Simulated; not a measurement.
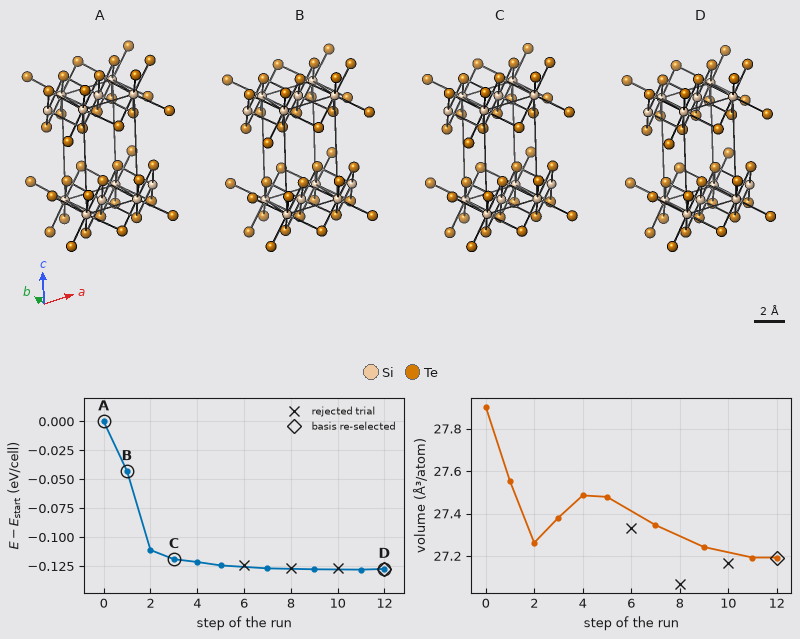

Frames of a relaxation of a crystal of SiTe2 (built on the CdCl2 (3R octahedral) bulk type), marked on the history of the run. A ball-and-stick model of the cell of the calculation, reduced to other axes, seen slightly off an axis. Lengths and directions refer to the drawn axes.

Case: shaken.

Theory: DFT, PBEsol, plane waves, PAW.

Input file:
```yaml
crystal:
  lattice:
    - [1.8636909924, 1.0614822925, 6.8919134001]
    - [-1.8346875304, 1.0762195587, 6.8816596601]
    - [0.0545291557, -4.4319770316, 13.7982828433]
  atoms:
    - { symbol: Si, position: [-0.012164422, 0.0057799077, 0.003627539] }
    - { symbol: Te, position: [0.2603602032, 0.2414156276, 0.1253370485] }
    - { symbol: Te, position: [0.7493660477, 0.7500679337, 0.3750179146] }
    - { symbol: Si, position: [0.0117770902, 0.0051417131, 0.4947550287] }
    - { symbol: Te, position: [0.2698259714, 0.2465023438, 0.6169796661] }
    - { symbol: Te, position: [0.7607211828, 0.7469937386, 0.8620369672] }
kpoints:
  mp_grid: { grid: [6, 6, 4] }
hamiltonian:
  xc: pbesol
scf:
  occupations: { method: fermi_dirac, width: 0.05 }
relax:
  f_tol: 0.01
  cell: {}
  max_steps: 120
output:
  write_density: true
  write_potential: true
  elf: true
  volumetric_format: npy
```

Run as
```bash
dft run input.yaml --threads 2 --pin off --max-ram 2211MiB --backend cpu --events-out ev --progress --plain --runs-dir out
```

What happens along the run?

Answer. The largest moves relative to the cell, 0.15 Å, are those of Te3 and Te5. Te5 goes along [−1 3 −1]. By element the largest moves are Te 0.15 Å, Si 0.07 Å. The drawn cell changes as follows: a 3.698 → 3.583 Å (−3.1 %), b 6.570 → 6.757 Å (+2.9 %), c 7.203 → 7.036 Å (−2.3 %), α 81.6° → 82.4°, β 75.4° → 75.2°, γ 89.5° → 90.0°; the volume changes by −2.5 %. Among the contacts that change: Si1–Te5 2.859 → 2.733 Å, Si4–Te5 2.791 → 2.694 Å, Si1–Te2 2.779 → 2.694 Å, Si4–Te6 2.675 → 2.733 Å. Among the angles between lasting bonds that change: Te2–Si4–Te5 84.1° → 89.6°, Te2–Si1–Te3 95.6° → 90.4°, Te2–Si4–Te3 95.1° → 90.4°. The space group (tolerance 0.01 Å) goes from P1 (No. 1) to C2/m (No. 12). Over 8 accepted moves (12 points after the start) the energy falls by 0.127 eV per cell of the calculation. Largest force component: 0.58 eV/Å at the start, 0.001 eV/Å at the end. The pressure goes from −1.80 to −0.02 GPa. The line search rejected the trial steps at points 6, 8, 10 of the run, counted from 0. At 1 point the geometry stayed and the basis and grid were re-selected for the new cell (energy shift of 0.6 meV per cell of the calculation at most each time). Cost: 6.6 min on 2 threads of Arm Neoverse V1, on a shared host, peak memory 0.76 GiB. Energy changes below include the shifts from bases selected anew. From step 0 to 1: Te3 moves most (0.19 Å), volume −1.3 %, energy −43.0 meV per cell of the calculation. From step 1 to 3: Te3 moves most (0.09 Å), volume −0.6 %, energy −76.0 meV per cell of the calculation. From step 3 to 12: Te atoms move most (0.05 Å), volume −0.7 %, energy −8.4 meV per cell of the calculation.

Limits of the set-up: without a dispersion correction the spacing of layers or molecules that only dispersion holds together is unreliable.
